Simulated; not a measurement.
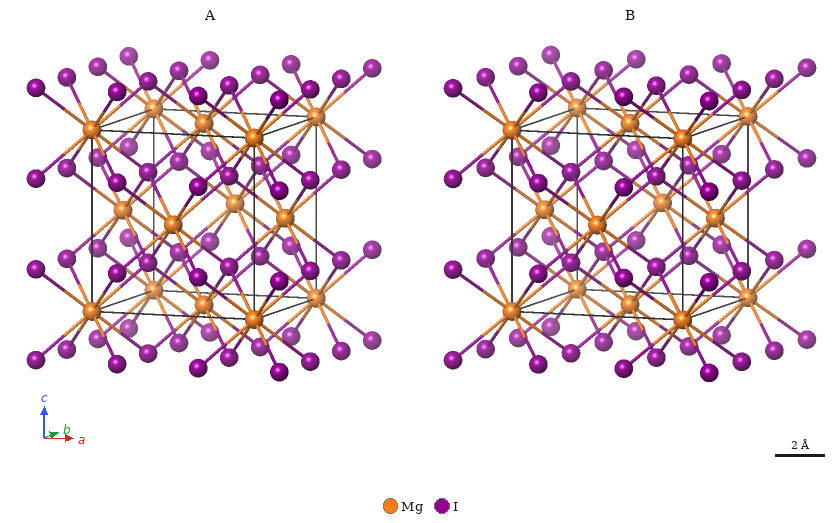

Two geometries of crystalline MgI₂ (built on the fluorite type) at its r2SCAN-relaxed geometry: one is the relaxed structure, the other was perturbed away from it. A ball-and-stick model of the conventional cell (4 times the calculation's cell), seen slightly off an axis. Lengths and directions refer to the drawn axes.

These are results of DFT, r2SCAN, plane waves, PAW, not measurements. Settings: plane-wave cutoff 500 eV; k-point mesh 6 × 6 × 6; occupations fixed; no spin polarisation.

**Which is the distorted one, and what does the distortion cost?**

Structure A is the perturbed one. The cell is strained by +0.1 % along c and −5.0 % across it (volume −9.7 %). The atoms and the free axis were relaxed with r2SCAN under that strain, and this is a single point on that geometry. Among the bonded contacts that change: I–Mg 3.253 → 3.146 Å. The space group (tolerance 0.01 Å) goes from Fm-3m (No. 225) to I4/mmm (No. 139). Energy change: +59.5 meV per atom. The pressure goes from 0.0 to 4.1 GPa. The principal stresses (compression positive) are 0.0 GPa along c and 6.2 GPa across it. All forces vanish by symmetry.

Timing: of two timed runs behind this (r2SCAN single point; inputs of 3 atoms), the shorter took 4.1 s of wall time and the longer 6.3 s, on 2 threads of Arm Neoverse V2. Launch command: `dft run input.yaml --threads 2 --pin off --max-ram 2211MiB --backend cpu --events-out ev --progress --plain --runs-dir out`. The hosts were shared with other jobs. The program was a development build.
